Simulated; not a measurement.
**Band-structure calculation, with input and output: ZrW2 (part 2 of 2)**

The same run, continued: ZrW2 (Fd-3m, 6 atoms in the cell); DFT, PBE, all-electron LAPW, scalar-relativistic, no spin polarisation; 8×8×8 k-mesh, Fermi–Dirac smearing of 0.05 eV.

Geometry of the input (Å; fractional positions):
```
0.0000  3.8271  3.8271
3.8271  0.0000  3.8271
3.8271  3.8271  0.0000
Zr 0.1250  0.1250  0.1250
Zr -0.1250  -0.1250  -0.1250
W  0.5000  0.5000  0.5000
W  0.5000  0.5000  -0.0000
W  0.5000  0.0000  0.5000
W  0.0000  0.5000  0.5000
```

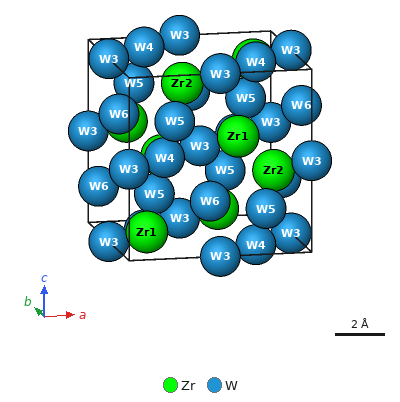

Figure 1. The structure as given in the input (spheres-only view of the cell 4 times as large as that of the calculation, set on its symmetry axes, seen slightly off an axis; atoms are numbered from 1 in the order of the input).

What the program printed, continued
```
  k-point 2: bands = ["-395.0113", "-395.0113", "-395.0113", "-395.0113", "-395.0110", "-395.0110", "-395.0110", "-395.0110", "-395.0110", "-395.0110", "-395.0110", "-395.0110", "-376.0120", "-376.0120", "-288.8928", "-288.8928", "-288.8928", "-288.8928", "-288.8928", "-288.8928", "-210.0778", "-210.0778", "-210.0778", "-210.0778", "-210.0765", "-210.0765", "-210.0765", "-210.0765", "-210.0765", "-210.0765", "-210.0765", "-210.0765", "-210.0549", "-210.0549", "-210.0549", "-210.0549", "-210.0549", "-210.0548", "-210.0548", "-210.0548", "-146.0537", "-146.0537", "-146.0537", "-146.0537", "-146.0537", "-146.0537", "-146.0508", "-146.0508", "-146.0508", "-146.0508", "-51.0485", "-50.9390", "-50.9244", "-50.9244", "-25.9771", "-25.9278", "-16.1819", "-15.5802", "-15.5758", "-15.5758", "-15.3787", "-15.3787", "-14.9640", "-14.9640", "-14.8916", "-14.8808", "-14.7104", "-14.7104", "-5.2726", "-5.2602", "-5.2590", "-5.2590", "-5.2546", "-5.2546", "-5.2512", "-5.2488", "-5.2488", "-5.2445", "-5.2439", "-5.2439", "-5.2423", "-5.2389", "-5.2353", "-5.2353", "-5.2329", "-5.2251", "-5.2251", "-5.2216", "-5.2209", "-5.2209", "-5.2202", "-5.2171", "-5.2171", "-5.2035", "-5.2035", "-5.1964", "-4.0927", "-4.0927", "-4.0785", "-3.8954", "-3.8735", "-3.8735", "15.2513", "17.5905", "18.4473", "18.4658", "18.4658", "19.1496", "19.8991", "19.8991", "20.3861", "20.3861", "21.6314", "21.7360", "21.7360", "22.1264", "22.1264", "23.2249", "23.6007", "23.6007", "23.7963", "23.8916", "23.8916", "24.7329", "25.0176", "25.0176", "26.0741", "26.0741", "26.8612", "27.2691", "27.2691", "27.5338", "27.5338", "27.9159", "29.0480", "29.9024", "29.9024", "30.6983", "31.4682", "32.5233", "32.5233", "33.8035"]
  k-point 28: bands = ["-395.0113", "-395.0113", "-395.0113", "-395.0113", "-395.0110", "-395.0110", "-395.0110", "-395.0110", "-395.0110", "-395.0110", "-395.0110", "-395.0110", "-376.0120", "-376.0120", "-288.8928", "-288.8928", "-288.8928", "-288.8928", "-288.8928", "-288.8928", "-210.0778", "-210.0778", "-210.0778", "-210.0778", "-210.0765", "-210.0765", "-210.0765", "-210.0765", "-210.0765", "-210.0765", "-210.0765", "-210.0765", "-210.0549", "-210.0549", "-210.0549", "-210.0549", "-210.0549", "-210.0549", "-210.0548", "-210.0548", "-146.0537", "-146.0537", "-146.0537", "-146.0537", "-146.0537", "-146.0537", "-146.0508", "-146.0508", "-146.0508", "-146.0508", "-50.9940", "-50.9940", "-50.9244", "-50.9244", "-25.9528", "-25.9528", "-15.7293", "-15.7293", "-15.4326", "-15.4326", "-15.2331", "-15.2331", "-15.2195", "-15.2195", "-14.9943", "-14.9943", "-14.8226", "-14.8226", "-5.2616", "-5.2616", "-5.2557", "-5.2557", "-5.2496", "-5.2496", "-5.2448", "-5.2448", "-5.2427", "-5.2427", "-5.2427", "-5.2427", "-5.2386", "-5.2386", "-5.2374", "-5.2374", "-5.2316", "-5.2316", "-5.2303", "-5.2303", "-5.2219", "-5.2219", "-5.2214", "-5.2214", "-5.2165", "-5.2165", "-5.2095", "-5.2095", "-4.1228", "-4.1228", "-3.9832", "-3.9832", "-3.8469", "-3.8469", "17.6436", "17.6436", "18.8854", "18.8854", "19.8055", "19.8055", "19.8484", "19.8484", "20.3931", "20.3931", "20.7680", "20.7680", "21.5976", "21.5976", "21.6590", "21.6590", "22.2666", "22.2666", "23.4730", "23.4730", "25.0318", "25.0318", "25.2606", "25.2606", "25.7371", "25.7371", "26.6064", "26.6064", "26.8382", "26.8382", "27.1233", "27.1233", "27.4457", "27.4457", "31.3616", "31.3616", "31.5599", "31.5599", "34.5584", "34.5584"]
--- Löwdin populations: 6 sites ---
  site symbol       q [e]
     0     Zr     39.7989
     1     Zr     39.7989
     2      W     73.9419
     3      W     73.9419
     4      W     73.9419
     5      W     73.9419
  spilling = 0.001688 (of n_electrons = 376.000000)
```

File dos.tsv
```
# E-E_F[eV]	g_bin_mean(E)[states/eV]	N(E)
# format = dft-dos/2
# fermi_ev = 22.395386
# fermi_mp_grid = 8 8 8
# fermi_mp_shift = 0 0 0
# tetrahedron_fermi_ev = 22.428757
# g_bin_mean(E): the states in a bin one row spacing wide, centred on E, divided by that spacing. States that the method places at a single energy (under output.dos.method: tetrahedron, those of a tetrahedron whose four corners have one energy) are counted whole in the row whose bin holds that energy (on the edge of two bins, in the lower row). The sum of g_bin_mean over a run of rows, times the row spacing, is the number of states from half a spacing under the first of them to half a spacing over the last (a plain sum, not the trapezoid rule).
-14.000000	0.000000e0	2.040000e2
-13.800000	0.000000e0	2.040000e2
-13.600000	0.000000e0	2.040000e2
-13.400000	0.000000e0	2.040000e2
-13.200000	0.000000e0	2.040000e2
-13.000000	0.000000e0	2.040000e2
-12.800000	0.000000e0	2.040000e2
-12.600000	0.000000e0	2.040000e2
-12.400000	0.000000e0	2.040000e2
-12.200000	0.000000e0	2.040000e2
-12.000000	0.000000e0	2.040000e2
-11.800000	0.000000e0	2.040000e2
-11.600000	0.000000e0	2.040000e2
-11.400000	0.000000e0	2.040000e2
-11.200000	0.000000e0	2.040000e2
-11.000000	0.000000e0	2.040000e2
-10.800000	0.000000e0	2.040000e2
-10.600000	0.000000e0	2.040000e2
-10.400000	0.000000e0	2.040000e2
-10.200000	0.000000e0	2.040000e2
-10.000000	0.000000e0	2.040000e2
-9.800000	0.000000e0	2.040000e2
-9.600000	0.000000e0	2.040000e2
-9.400000	0.000000e0	2.040000e2
-9.200000	0.000000e0	2.040000e2
-9.000000	0.000000e0	2.040000e2
-8.800000	0.000000e0	2.040000e2
-8.600000	0.000000e0	2.040000e2
-8.400000	0.000000e0	2.040000e2
-8.200000	0.000000e0	2.040000e2
-8.000000	0.000000e0	2.040000e2
-7.800000	2.088359e-2	2.040001e2
-7.600000	1.742679e-1	2.040199e2
-7.400000	2.676348e-1	2.040631e2
-7.200000	3.544947e-1	2.041265e2
-7.000000	4.345013e-1	2.042046e2
-6.800000	5.296146e-1	2.043009e2
-6.600000	6.381280e-1	2.044170e2
-6.400000	7.911563e-1	2.045584e2
-6.200000	1.059448e0	2.047367e2
-6.000000	1.258726e0	2.049852e2
-5.800000	1.180077e0	2.052250e2
-5.600000	1.090962e0	2.054510e2
-5.400000	1.042655e0	2.056658e2
-5.200000	9.230124e-1	2.058674e2
-5.000000	6.298939e-1	2.060221e2
-4.800000	8.611177e-1	2.061476e2
-4.600000	1.964491e0	2.064094e2
-4.400000	4.997398e0	2.070460e2
-4.200000	3.584700e0	2.081053e2
-4.000000	3.727867e0	2.086431e2
-3.800000	5.180654e0	2.097236e2
-3.600000	8.981859e0	2.109923e2
-3.400000	5.523742e0	2.125019e2
-3.200000	5.648702e0	2.135999e2
-3.000000	4.457775e0	2.146397e2
-2.800000	3.625349e0	2.154532e2
-2.600000	2.451912e0	2.160894e2
-2.400000	7.124424e0	2.166868e2
-2.200000	8.809438e0	2.185995e2
-2.000000	1.191317e1	2.207879e2
-1.800000	5.834251e0	2.224700e2
-1.600000	8.821150e0	2.239030e2
-1.400000	6.748891e0	2.253699e2
-1.200000	1.010534e1	2.269091e2
-1.000000	1.178642e1	2.295511e2
-0.800000	1.013312e1	2.312890e2
-0.600000	8.719110e0	2.335078e2
-0.400000	3.629487e0	2.347214e2
-0.200000	2.942219e0	2.352204e2
0.000000	2.857588e0	2.359087e2
0.200000	2.385474e0	2.363975e2
0.400000	2.739616e0	2.369063e2
0.600000	3.191021e0	2.374903e2
0.800000	3.876621e0	2.382018e2
1.000000	6.575876e0	2.390605e2
1.200000	1.085060e1	2.412623e2
1.400000	5.764149e0	2.426298e2
1.600000	5.505507e0	2.438411e2
1.800000	3.660019e0	2.446982e2
2.000000	2.694619e0	2.453742e2
2.200000	2.022417e0	2.458522e2
2.400000	4.800807e0	2.463225e2
2.600000	9.455076e0	2.479605e2
2.800000	7.069973e0	2.496297e2
3.000000	6.700650e0	2.508226e2
3.200000	8.496529e0	2.524153e2
3.400000	9.502108e0	2.543114e2
3.600000	3.597508e0	2.555748e2
3.800000	5.890172e0	2.565642e2
4.000000	4.587559e0	2.575353e2
4.200000	5.212886e0	2.585480e2
4.400000	8.012271e0	2.598779e2
4.600000	7.275340e0	2.614099e2
4.800000	1.038773e1	2.630871e2
5.000000	7.789736e0	2.650544e2
5.200000	5.255290e0	2.663613e2
5.400000	4.501863e0	2.672450e2
5.600000	4.418393e0	2.682259e2
5.800000	3.421022e0	2.689488e2
6.000000	3.490451e0	2.696499e2
6.200000	3.599526e0	2.703681e2
6.400000	2.391604e0	2.709730e2
6.600000	1.620732e0	2.713688e2
6.800000	1.513834e0	2.716521e2
7.000000	2.377489e0	2.720220e2
7.200000	2.559326e0	2.725682e2
7.400000	2.123348e0	2.730106e2
7.600000	1.781747e0	2.734193e2
7.800000	1.337257e0	2.737303e2
8.000000	1.018637e0	2.739787e2
```

File populations.tsv
```
# site	symbol	l	j	q
# orbitals = lowdin
# n_electrons = 376.000000
# spilling = 0.001688
# projection_atom_Zr: 1s2 2s2 2p6 3s2 3p6 3d10 4s2 4p6 4d2 5s2
# projection_atom_W: 1s2 2s2 2p6 3s2 3p6 3d10 4s2 4p6 4d10 4f14 5s2 5p6 5d4 6s2
0	Zr	0_1S	-	1.999998
0	Zr	0_2S	-	1.999909
0	Zr	0_3S	-	1.998324
0	Zr	0_4S	-	1.966028
0	Zr	0_5S	-	0.771058
0	Zr	1_2P	-	6.000000
0	Zr	1_3P	-	5.999964
0	Zr	1_4P	-	5.991958
0	Zr	2_3D	-	9.999981
0	Zr	2_4D	-	3.071660
1	Zr	0_1S	-	1.999998
1	Zr	0_2S	-	1.999909
1	Zr	0_3S	-	1.998324
1	Zr	0_4S	-	1.966028
1	Zr	0_5S	-	0.771058
1	Zr	1_2P	-	6.000000
1	Zr	1_3P	-	5.999964
1	Zr	1_4P	-	5.991958
1	Zr	2_3D	-	9.999981
1	Zr	2_4D	-	3.071660
2	W	0_1S	-	2.000000
2	W	0_2S	-	1.999980
2	W	0_3S	-	1.999742
2	W	0_4S	-	1.997377
2	W	0_5S	-	1.959578
2	W	0_6S	-	0.946145
2	W	1_2P	-	6.000000
2	W	1_3P	-	5.999999
2	W	1_4P	-	5.999908
2	W	1_5P	-	5.986692
2	W	2_3D	-	10.000000
2	W	2_4D	-	9.999951
2	W	2_5D	-	5.053074
2	W	3_4F	-	13.999447
3	W	0_1S	-	2.000000
3	W	0_2S	-	1.999980
3	W	0_3S	-	1.999742
3	W	0_4S	-	1.997377
3	W	0_5S	-	1.959578
3	W	0_6S	-	0.946145
3	W	1_2P	-	6.000000
3	W	1_3P	-	5.999999
3	W	1_4P	-	5.999908
3	W	1_5P	-	5.986692
3	W	2_3D	-	10.000000
3	W	2_4D	-	9.999951
3	W	2_5D	-	5.053074
3	W	3_4F	-	13.999447
4	W	0_1S	-	2.000000
4	W	0_2S	-	1.999980
4	W	0_3S	-	1.999742
4	W	0_4S	-	1.997377
4	W	0_5S	-	1.959578
4	W	0_6S	-	0.946145
4	W	1_2P	-	6.000000
4	W	1_3P	-	5.999999
4	W	1_4P	-	5.999908
4	W	1_5P	-	5.986692
4	W	2_3D	-	10.000000
4	W	2_4D	-	9.999951
4	W	2_5D	-	5.053074
4	W	3_4F	-	13.999447
5	W	0_1S	-	2.000000
5	W	0_2S	-	1.999980
5	W	0_3S	-	1.999742
5	W	0_4S	-	1.997377
5	W	0_5S	-	1.959578
5	W	0_6S	-	0.946145
5	W	1_2P	-	6.000000
5	W	1_3P	-	5.999999
5	W	1_4P	-	5.999908
5	W	1_5P	-	5.986692
5	W	2_3D	-	10.000000
5	W	2_4D	-	9.999951
5	W	2_5D	-	5.053074
5	W	3_4F	-	13.999447
```

Results in brief

```tsv
quantity	value
outcome	converged
space group (tolerance 0.01 Å)	Fd-3m (227)
electrons in bands	236
free energy	−1952663.9911 eV
Fermi energy	22.395 eV
pressure	0.03 GPa
electronic character	metal
largest force (length of the vector)	under 0.001 eV/Å
hardware	2 threads of Arm Neoverse V1, 24 GiB of memory available, shared host
wall time	3.9 min (CPU time 7.8 min)
peak memory	1.2 GiB
```

Spin–orbit coupling is left out, which matters for W.
